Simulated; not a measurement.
System: BaPaO₃, space group Pm-3m (No. 221) (cell built by us, not taken from a database).

Structure:
```yaml
crystal:
  lattice:
    - [4.54026, 0.00000, 0.00000]
    - [0.00000, 4.54026, 0.00000]
    - [0.00000, 0.00000, 4.54026]
  atoms:
    - { symbol: Ba, position: [0.00000, 0.00000, 0.00000] }
    - { symbol: Pa, position: [0.50000, 0.50000, 0.50000] }
    - { symbol: O, position: [0.00000, 0.50000, 0.50000] }
    - { symbol: O, position: [0.50000, 0.50000, 0.00000] }
    - { symbol: O, position: [0.50000, 0.00000, 0.50000] }
```

Computed with an electronic-structure code: plane-wave density functional theory, PAW datasets, Gaussian smearing 0.05 eV: magnetic starts at the geometry given; energies counted from the first row's state on a like mesh; signs (u up, d down) over the magnetic atoms in order. Level: PBE+U, collinear spin, no spin-orbit coupling. Hubbard U_eff: Pa 3 eV.

PAW set soft_2; wave cutoff 420 eV; k mesh of first row 4×4×4.

Key: 1 = ferromagnetic (signs u); 2 = no spin polarisation; 3 = small parallel starting moments (signs u).

Predict the energy relative to the first start of each magnetic start.

Among these starts the lowest are no. 1 and no. 3, which are equal within what the calculation resolves; no. 2 is 191 meV/atom higher. In rising order: no. 1 (0), no. 3 (0), no. 2 (191), in meV/atom. The largest moment, in μB, is 0.749 for no. 1, 0.000 for no. 2 and 0.749 for no. 3. The pressure, in GPa, is 0.00 for no. 1, −1.34 for no. 2 and 0.00 for no. 3. The gap on the k mesh, in eV, is 1.487 for no. 1, 0.000 for no. 2 and 1.487 for no. 3.

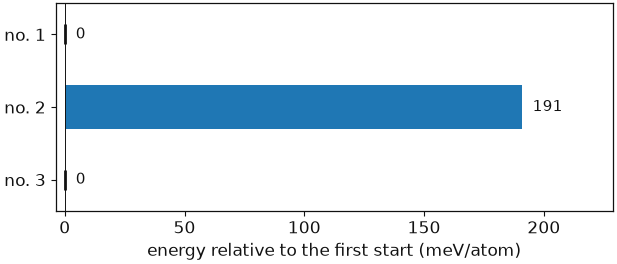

Cost: 3 of the runs behind this (PBE+U single point; inputs of 5 atoms) needed 8.7 to 13 s of wall time each, on 4 threads (processor not recorded). Launch command: `dft run input.yaml --threads 4 --pin off --max-ram 6144MiB --backend cpu --events-out ev --progress --plain --runs-dir out`. The program was a development build.
